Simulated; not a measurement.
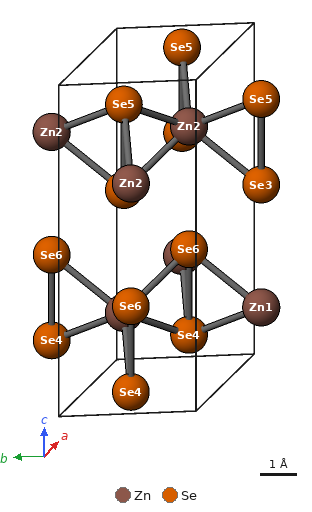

Starting structure of a crystal of ZnSe₂ (built on the 2H molybdenite_194 type). A ball-and-stick model of the cell of the calculation, seen from a free direction.

Case: 2H molybdenite type (P6_3/mmc, No. 194).

The calculation used DFT PBE, scalar-relativistic, plane waves, PAW.

The input:
```yaml
crystal:
  lattice:
    - [3.8834015139, 0.0, 0.0]
    - [-1.941700757, 3.3631243641, 0.0]
    - [0.0, 0.0, 10.482989625]
  atoms:
    - { symbol: Zn, position: [0.3333333333, 0.6666666667, 0.25] }
    - { symbol: Zn, position: [0.6666666667, 0.3333333333, 0.75] }
    - { symbol: Se, position: [0.3333333333, 0.6666666667, 0.6208113492] }
    - { symbol: Se, position: [0.6666666667, 0.3333333333, 0.1208113492] }
    - { symbol: Se, position: [0.3333333333, 0.6666666667, 0.8791886508] }
    - { symbol: Se, position: [0.6666666667, 0.3333333333, 0.3791886508] }
basis:
  ecutwfc: 420
kpoints:
  mp_grid: { grid: [12, 12, 4] }
hamiltonian:
  xc: pbe
scf:
  occupations: { method: gaussian, width: 0.1 }
output:
  forces: true
  stress: true
  eigenvalues: true
relax:
  adjacent_minimum: "off"
  f_tol: 0.01
  max_steps: 80
  cell: { stress_tol: 0.05 }
```

Launched with:
```bash
dft run input.yaml --threads 1 --pin off --max-ram 2560MiB --backend cpu --events-out ev --progress --plain --runs-dir out
```

Where does the relaxation end?

Answer. The energy falls by 7.9 meV per cell of the calculation in 3 accepted moves (5 points after the start). The largest force component goes from 0.066 to 0.00057 eV/Å. Pressure: 0.23 GPa at the start and 0.00 GPa at the end. The line search rejected the trial step at point 3 of the run, counted from 0. At 1 point the geometry stayed and the basis and grid were re-selected for the new cell (energy shift of 1.0 meV per cell of the calculation at most each time). The largest moves relative to the cell, 0.034 Å, are those of Se3, Se4, Se5 and Se6. Se5 goes along −c. Zn stays in place. Cell: a = b 3.883 → 3.928 Å (+1.1 %), c 10.483 → 10.535 Å (+0.5 %). Volume +2.8 %. Some distances before and after: Se3–Se5 2.709 → 2.654 Å, Zn1–Se4 2.619 → 2.628 Å. The space group stays P6_3/mmc (No. 194).

Final geometry:

```
Zn Se
1.0
     3.92802    0.00000    0.00000
    -1.96401    3.40177    0.00000
     0.00000    0.00000   10.53459
Zn Se
2 4
Direct
  0.33333 0.66667 0.25000
  0.66667 0.33333 0.75000
  0.33333 0.66667 0.62403
  0.66667 0.33333 0.12403
  0.33333 0.66667 0.87597
  0.66667 0.33333 0.37597
```

The end point in the same view:

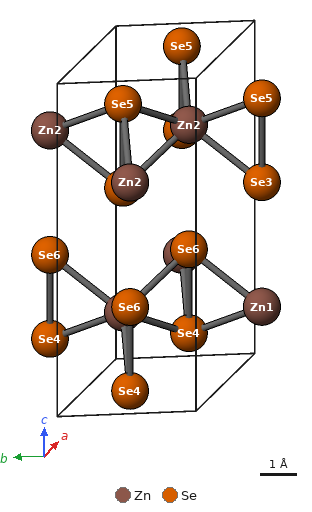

Run time: the PBE cell relaxation behind this (6 atoms in its input) took 2.6 min on one thread of Arm Neoverse V1, with a peak memory of 0.59 GiB. The host was shared, and the program was a development build.
